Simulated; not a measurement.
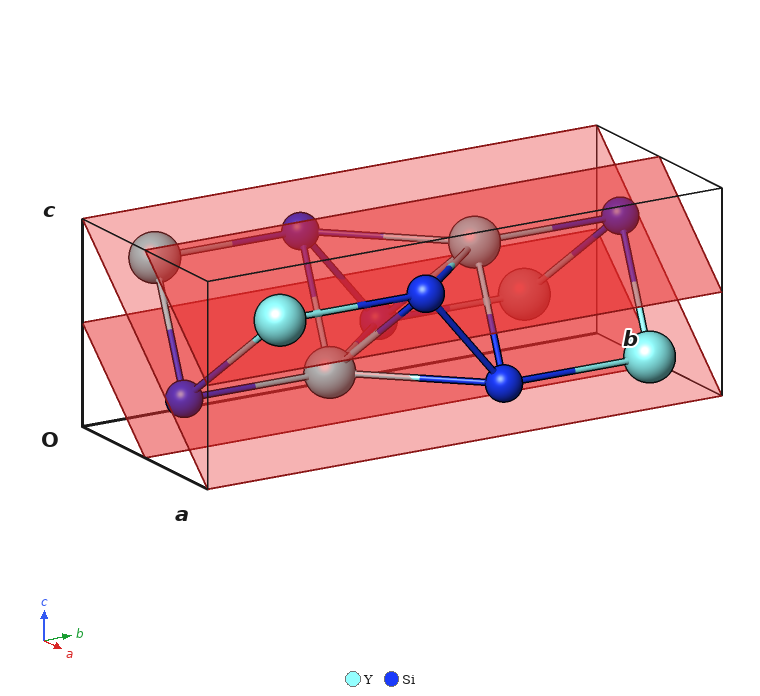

Every member of one family of equally spaced planes, hx + ky + lz = a whole number, that cuts the unit cell is shaded (one member passes through the origin O, touching the cell only at an edge or corner). Crystal: YSi, coordinates from a relaxation with DFT PBEsol, scalar-relativistic, plane waves, PAW; the starting structure was generated, so it need not be a known form of this composition. Symmetry computed with spglib at a tolerance of 0.002 Å; standard conventional cell.

a = 4.234 Å, b = 10.469 Å, c = 3.800 Å, α = 90.00°, β = 90.00°, γ = 90.00°.

Question: Which (hkl) family is drawn?

Answer: (2 0 2); the opposite sign names the same planes. The member next to the origin meets the axes a at 1/2, b never, c at 1/2.

Question: What is the spacing?

Answer: d = 1.414 Å.

Question: Which atoms of the cell lie in these planes (within 0.03 Å)?

Answer: No atom.

Question: The space group is Cmcm, No. 63. How many reflections hkl are equivalent to this one (itself included), and does it occur?

Answer: 4 reflections are equivalent in the Laue class mmm. The space group allows the reflection.

Cost: the PBEsol cell relaxation behind this (4 atoms in its input) took 32 s (wall time) on 4 threads (processor not recorded). The command was `dft run input.yaml --threads 4 --pin off --max-ram 4096MiB --backend cpu --events-out ev --progress --plain --runs-dir out`. The program was a development build.
